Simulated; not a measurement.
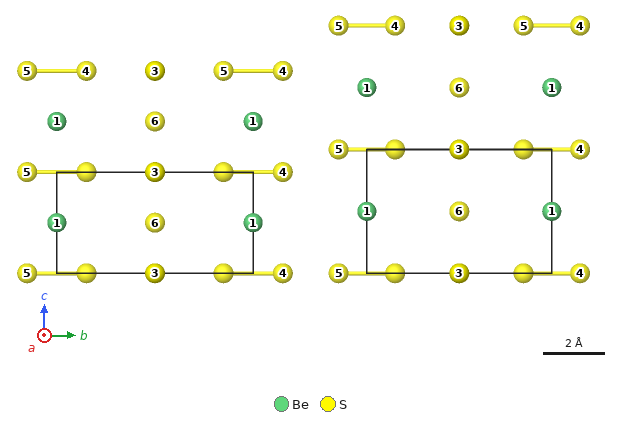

Two geometries of crystalline BeS₅ (a generated structure, set up in P4/mmm) (coarse preliminary run), drawn at one scale. One is the start of a relaxation, the other its converged end. The picture is a ball-and-stick view of the cell of the calculation, repeated 1 × 1 × 2 with one cell outlined, seen along the a axis.

The calculation used DFT PBE, scalar-relativistic, plane waves, PAW. Settings: plane-wave cutoff 420 eV; k-point mesh 4 × 4 × 4; occupations gaussian; smearing width 0.1 eV; no spin polarisation; cell and atoms relaxed; force threshold 0.04 eV/Å; at most 70 steps.

> Which geometry has the lower energy?

The left one is the relaxed one. The largest moves relative to the cell, 0.012 Å, are those of S atoms. Be stays in place. Cell: a = b 6.072 → 6.445 Å (+6.1 %), c 4.065 → 3.322 Å (−18.3 %). Volume −7.9 %. Some distances before and after: S–S 1.856 → 1.947 Å. The space group stays P4/mmm (No. 123). After 7 accepted moves (8 points after the start) the energy has fallen by 0.366 eV per cell of the calculation. Largest force component: 1.9 eV/Å at the start, 0.014 eV/Å at the end. The pressure goes from 2.39 to 0.03 GPa. The SCF was repeated once at an unchanged geometry on a basis and grid sized afresh for the cell, which shifted the energy by 0.6 meV per cell of the calculation at most.

Limits of the set-up: the k-point mesh may be coarse for a cell with partly filled bands.

Timing: the PBE cell relaxation behind this (6 atoms in its input) took 36 s (wall time) on one thread of Intel Xeon Platinum 8259CL (Skylake/Cascade Lake), with a peak memory of 0.46 GiB. Launch command: `dft run input.yaml --threads 1 --pin off --max-ram 2560MiB --backend cpu --events-out ev --progress --plain --runs-dir out`. The host was shared with other jobs. The program was a development build.
